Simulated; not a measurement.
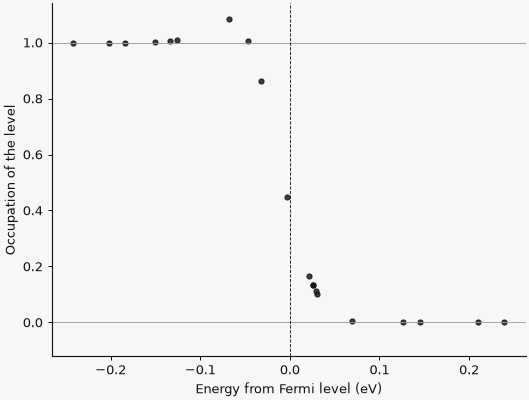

Occupations of the one-electron levels of the k mesh against their energy, from a run on Ti, space group Pm-3m, 1 atom in the cell, with the program.

### Name the smearing function and its width.

cold (Marzari-Vanderbilt) smearing with a width of 0.05 eV. The occupations overshoot 1 below the Fermi level (up to 1.08) but never turn negative, and they are not symmetric about it.

Cost: the run behind this took 0.54 s on one thread of Arm Neoverse V1. The host was shared, and the program was a development build.
